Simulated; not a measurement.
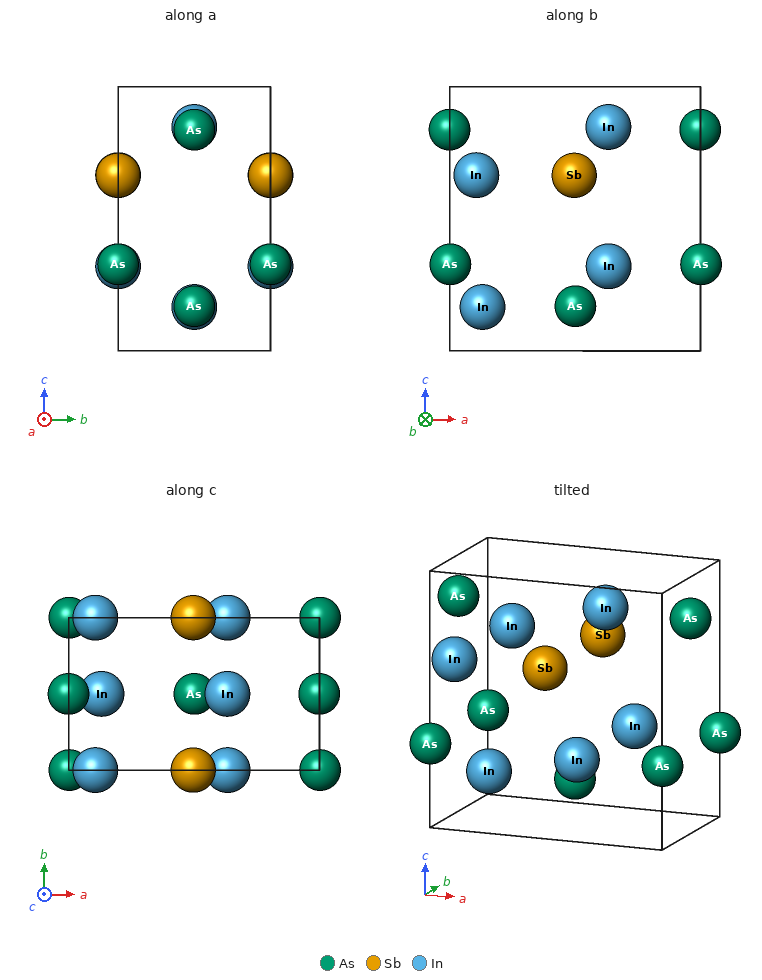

Spheres-only model, viewed along the a axis, along the b axis, along the c axis and slightly off an axis. Lines trace the edges of the conventional unit cell.

Lattice parameters: a = 7.2196 Å, b = 4.3889 Å, c = 7.6067 Å, α = 90.000°, β = 90.008°, γ = 90.000°.

Give the structure in the form of a CIF in P1 with every atom of the cell, with free fractional coordinates to two decimals.

Answer.
```cif
data_structure
_symmetry_space_group_name_H-M 'P 1'
_symmetry_Int_Tables_number 1
_cell_length_a 7.2196
_cell_length_b 4.3889
_cell_length_c 7.6067
_cell_angle_alpha 90.000
_cell_angle_beta 90.008
_cell_angle_gamma 90.000
_cell_volume 241.03
loop_
_atom_site_label
_atom_site_type_symbol
_atom_site_fract_x
_atom_site_fract_y
_atom_site_fract_z
_atom_site_occupancy
As1 As 0.00 0.00 0.33 1
As2 As 0.00 0.50 0.84 1
As3 As 0.50 0.50 0.17 1
Sb1 Sb 0.50 0.00 0.66 1
In1 In 0.63 0.00 0.32 1
In2 In 0.63 0.50 0.85 1
In3 In 0.13 0.50 0.17 1
In4 In 0.11 0.00 0.67 1
```

Origin of the cell: a structure type filled with these elements by a generator (whether the compound takes this form wasn't checked). Earlier steps of the study, as a rule a relaxation of our own, may have changed the cell and positions, so they can lie some per cent off the listed ones. It went into a calculation with the program.

The r2SCAN single point behind this (8 atoms in its input) took 48 s of wall time on 4 threads of Arm Neoverse V1, with a peak memory of 1.4 GiB. Launch command: `dft run input.yaml --threads 4 --pin off --max-ram 6451MiB --backend cpu --events-out ev --progress --plain --runs-dir out`. The host was shared, and the program was a development build.
